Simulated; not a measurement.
Band-structure calculation of KCl

- system: KCl (Immm, 2 atoms in the cell)
- method: DFT, r2SCAN, plane waves, PAW, no spin polarisation

The structure was built on a prototype by a generator. The geometry comes from this level: r2SCAN (a point of a series of strains). It belongs to a series of runs on one base structure; here: shear_xy strain -3.4%.

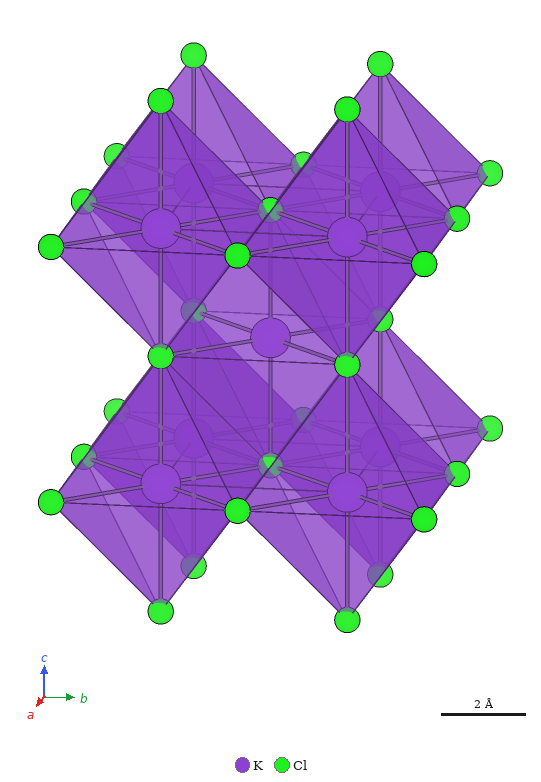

Figure 1. The input geometry (polyhedral view of the cell 2 times as large as that of the calculation, set on its symmetry axes, seen slightly off an axis; polyhedra are completed across the faces of the cell).

Key numbers:

| quantity | value |
| --- | --- |
| outcome | converged |
| space group (tolerance 0.01 Å) | Immm (71) |
| electrons treated | 16 |
| free energy | −2630.4716 eV |
| Fermi energy | 0.483 eV |
| gap on the k-point mesh | 5.79 eV |
| pressure | 0.03 GPa |
| largest force (length of the vector) | under 0.001 eV/Å |
| hardware | 4 threads of an Arm (aarch64) CPU, shared host |
| wall time | 3.8 s (CPU time 14 s) |
| peak memory | 0.56 GiB |

Input:
```yaml
crystal:
  lattice:
    - [-0.0533051791, 3.1448483221, 3.1448483221]
    - [3.1448483221, -0.0533051791, 3.1448483221]
    - [3.091543143, 3.091543143, 0.0]
  atoms:
    - { symbol: K, position: [0.0, 0.0, 0.0] }
    - { symbol: Cl, position: [0.5, 0.5, 0.5] }
kpoints:
  mp_grid: { grid: [8, 8, 8] }
  band_path:
    path:
      - [0.0, 0.0, 0.0]
      - [0.5, 0.0, 0.5]
      - [0.625, 0.25, 0.625]
      - [0.375, 0.375, 0.75]
      - [0.5, 0.5, 0.5]
      - [0.5, 0.25, 0.75]
    npoints: 1
hamiltonian:
  xc: r2scan
scf:
  occupations: { method: fixed }
  n_extra_bands: 4
output:
  forces: true
  stress: true
  eigenvalues: true
```

Run as:
```bash
dft run input.yaml --threads 4 --pin off --max-ram 3686MiB --backend cpu --events-out ev --progress --plain --runs-dir out
```

Output:
```
scf.n_extra_bands = 4 over 8 filled bands (N_el = 16.0): the run solves 12 bands
Engine: dft, aarch64-unknown-linux-gnu
Pseudopotentials: kind: paw
Pseudopotential: K, paw, valence charge 9, recommended cutoff 500 eV (meta_gga), K.paw
Pseudopotential: Cl, paw, valence charge 7, recommended cutoff 500 eV (meta_gga), Cl.paw
Functional definition: r2SCAN
  parameter k0 = 0.174
  parameter k1 = 0.065
  parameter a1 = 4.9479
  exchange = r2scan_x(k0 = k0, k1 = k1, a1 = a1)
  correlation = r2scan_c
Crystal: 2 atoms, lattice volume = 62.188 Å³
Basis set: ecut = 500 eV, 1561 PW (Γ), exchange–correlation on 144×144×128 points (64 copies of the dense FFT grid, shifted against one another)
Bands: 12, of which v1, the nominal top of the filled ones, is band 8 counted from 1 (7 counted from 0)
Symmetry: 8 space group operations
Space group: Immm (ITA 71), of the structure as read, at distance tolerance 4.0e-5 Å
k-points: 95 of 512
Non-local potential: K, projectors of the file, l = 0: 3, l = 1: 2, l = 2: 2
Non-local potential: Cl, projectors of the file, l = 0: 2, l = 1: 2, l = 2: 2
PAW form: soft (Blöchl's): semilocal exchange-correlation on the pseudo side does not see the compensation charge
PAW frozen core: K, regenerated for the run's functional (the file was generated under x = pbe(κ = 0.804, μ = 0.2195149727645171), c = pbe(β = 0.06672455060314922))
PAW frozen core: Cl, regenerated for the run's functional (the file was generated under x = pbe(κ = 0.804, μ = 0.2195149727645171), c = pbe(β = 0.06672455060314922))
PAW one-centre angular grid: K, 302 points (default); XC on 160 Gauss nodes
PAW one-centre angular grid: Cl, 302 points (default); XC on 160 Gauss nodes
Initial density: superposition of atomic densities (neutral atoms: chi_scale 0, normalization atom), corrected by the library's trained network
Initial wavefunctions: pseudopotential atomic-orbital guess
Functional: x = r2scan, c = r2scan; τ floored in thin density (d = 2e-4 eV/Å³)
SCF iter   1: F=—  HF=-2630.453675 eV  |F-HF|=—  |Δ(HF+E_count)|=         —  Δρ=3.88e-3  dr2=4.96e-3  dr2_τ=1.48e-3  ethr=1.77e-3  ⟨swp⟩=4.7  Hψ=6262  notcnv=0  defer=138
preconditioner: auto → none  [insulator: Δε(μ)=5.845 eV  Ē_g=16.200 eV  n_scr=14 (ndim 8)  ℏωp=17.6 eV  f_vac=0.088  ε∞_Penn≈2.2]
SCF iter   2: F=—  HF=-2630.471529 eV  |F-HF|=—  |Δ(HF+E_count)|=   1.79e-2  Δρ=1.60e-3  dr2=6.10e-4  dr2_τ=6.43e-5  ethr=3.10e-5  ⟨swp⟩=3.0  Hψ=2962  notcnv=0  defer=190
SCF iter   3: F=—  HF=-2630.471636 eV  |F-HF|=—  |Δ(HF+E_count)|=   1.06e-4  Δρ=3.75e-4  dr2=2.87e-5  dr2_τ=5.60e-6  ethr=3.81e-6  ⟨swp⟩=3.0  Hψ=1976  notcnv=0  defer=190
SCF iter   4: F=—  HF=-2630.471650 eV  |F-HF|=—  |Δ(HF+E_count)|=   1.39e-5  Δρ=4.68e-5  dr2=8.12e-7  dr2_τ=5.02e-7  ethr=1.79e-7  ⟨swp⟩=3.0  Hψ=2077  notcnv=0  defer=172
iter 5 did not close the SCF: its close was put off for the readings that it lacked (scf_convergence_deferred on its scf_iter line)
SCF iter   5: F=-2630.471650 eV  HF=-2630.471650 eV  |F-HF|=1.82e-8  |Δ(HF+E_count)|=   7.85e-8  Δρ=8.19e-6  dr2=2.30e-8  dr2_τ=5.28e-9  ethr=5.08e-9  ⟨swp⟩=2.0  Hψ=1805  notcnv=0  defer=177
SCF iter   6: F=-2630.471650 eV  HF=-2630.471650 eV  |F-HF|=5.55e-10  |Δ(HF+E_count)|=   2.53e-8  Δρ=2.44e-6  dr2=3.17e-9  dr2_τ=3.67e-10  ethr=1.44e-10  ⟨swp⟩=5.3  Hψ=7091  notcnv=0
SCF 1 converged in 6 iterations: F = -2630.471650 eV  dr2 = 3.17e-9
  greatest PAW one-centre occupation: 0.989 electrons in one spin orbital (limit 2), on the K atom at site 0 (counted from 0), in its partial waves of l = 0
NSCF: frozen V_eff on 6 k-points
SCF converged after 6 iterations
Free energy (F): -2630.471650 eV
Harris-Foulkes:  -2630.471650 eV  (|F-HF|=5.55e-10)
Internal energy: -2630.471650 eV  (E = F + TS)
E sigma→0 (E₀):  -2630.471650 eV
Fermi energy:    0.482531 eV
--- Per-component energies (eV) ---
  E_band       = -142.521819
  E_kinetic    = 415.684134
  E_local      = -832.767370  (includes V_loc(G=0)·N_el)
  E_nonlocal   = 40.799683
  E_hartree    = 279.060586
  E_xc         = -238.883507
  E_vxc        = -322.317841  (∫ρ·V_xc dr)
  E_paw        = -1454.446879  (= ΣΔE_a)
  E_vpaw       = -20.490355  (= ΣTr[D̂ρ^β])
  E_aug_tail   = 0.000034  (compensation charges beyond the density's cutoff)
  E_vtau       = 18.449396  (kinetic-family band-sum trace: ∫τ·v_τ [+ j·A + Jᵃ·Aᵃ] dr)
  E_ewald      = -839.585739
  E_core_change = -0.332592  (= ΣΔE_core)
  E_smearing   = -0.000000  (= −TS)
  E_closure    = -0.000000  (closes the sum)
  Σ components = -2630.471650   (vs F -2630.471650, Δ=0.00e0)
--- Forces (eV/Å), atoms counted from 1 ---
  atom   1  K      0.00000000     0.00000000    -0.00000000
  atom   2  Cl     0.00000000     0.00000000     0.00000000
  max |Σ_I F_I| component: 2.96e-31 eV/Å
--- Stress (GPa, compression-positive) ---
        0.031115       0.220469       0.000000
        0.220469       0.031115      -0.000000
        0.000000      -0.000000       0.022117
  P = ⅓ Tr σ = 0.0281 GPa (0.281 kbar)
--- Band table (eV; the first three rows and the last of 95) ---
  k-point 0: bands = ["-27.7474", "-12.2168", "-10.4396", "-10.4383", "-10.4367", "0.4172", "0.4470", "0.4825", "6.2764", "9.3156", "9.4637", "9.6108"]
  k-point 1: bands = ["-27.7458", "-12.2404", "-10.4406", "-10.4377", "-10.4072", "0.2802", "0.3644", "0.4074", "6.6571", "9.3786", "9.5243", "9.7272"]
  k-point 2: bands = ["-27.7418", "-12.2944", "-10.4449", "-10.4401", "-10.3329", "-0.1196", "0.2416", "0.2842", "7.5443", "9.2293", "10.1178", "10.3140"]
  k-point 94: bands = ["-27.7338", "-12.1155", "-10.5806", "-10.4956", "-10.4925", "-0.2189", "0.1792", "0.2692", "7.4666", "9.6507", "11.1422", "11.5073"]
```

File bands.tsv:
```
# k_distance	band_0	band_1	band_2	band_3	band_4	band_5	band_6	band_7	band_8	band_9	band_10	band_11
# fermi_ev = 0.482531
# lock_threshold_ev = 1e-6
# [0, 0, 0] at k_distance = 0.000000
# [0.5, 0, 0.5] at k_distance = 0.999395
# [0.625, 0.25, 0.625] at k_distance = 1.352659
# [0.375, 0.375, 0.75] at k_distance = 1.957663
# [0.5, 0.5, 0.5] at k_distance = 2.572938
# [0.5, 0.25, 0.75] at k_distance = 3.279465
# levels_relative_to = fermi_ev
# free_energy_ev = -2630.471650
# largest_residual_norms_ev = 1.982e-4 4.797e-4 2.286e-4 2.978e-4 3.697e-4 1.444e-3 1.871e-3 1.904e-3 9.688e-4 7.882e-4 9.184e-4 1.194e-3
0.000000	-28.229940	-12.699330	-10.922167	-10.920807	-10.919207	-0.065380	-0.035579	0.000000	5.793857	8.833102	8.981143	9.128252
0.999395	-28.216201	-12.597018	-11.065698	-10.976460	-10.975248	-0.702324	-0.260926	-0.259678	6.984656	9.156265	10.659351	11.007165
1.352659	-28.216376	-12.684850	-11.040118	-10.958196	-10.876578	-0.605023	-0.582349	-0.324982	7.757721	9.622621	10.143222	10.916383
1.957663	-28.216139	-12.680084	-11.037635	-10.958475	-10.885793	-0.599760	-0.564749	-0.370634	7.792436	9.576786	10.201827	10.958274
2.572938	-28.218605	-12.847200	-10.933527	-10.926056	-10.715732	-1.080947	-0.405139	-0.361211	8.078318	9.265494	11.213330	11.401242
3.279465	-28.216137	-12.681168	-11.020335	-11.019642	-10.841960	-0.532153	-0.512752	-0.498087	8.543920	8.544463	10.310882	10.696356
```

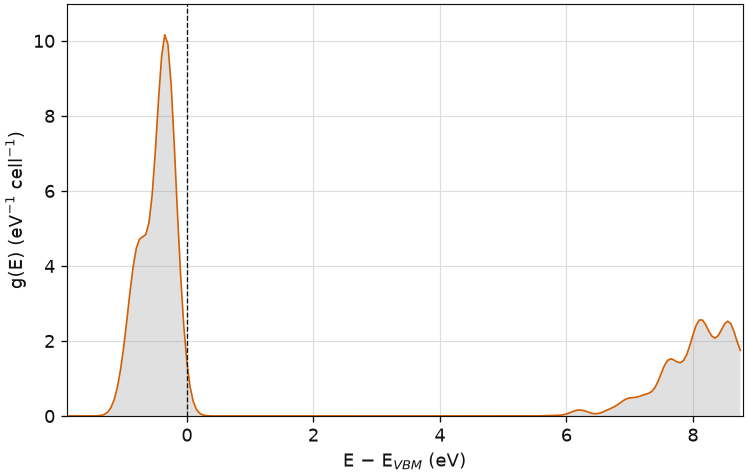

Figure 2. Density of states (the curve is built from the levels of the k mesh with Gaussians 0.3 eV wide, which also blur the band edges), with energies from the valence-band top. There is a gap of 5.79 eV on the k-point mesh. Small ripples come from the finite k-point mesh.
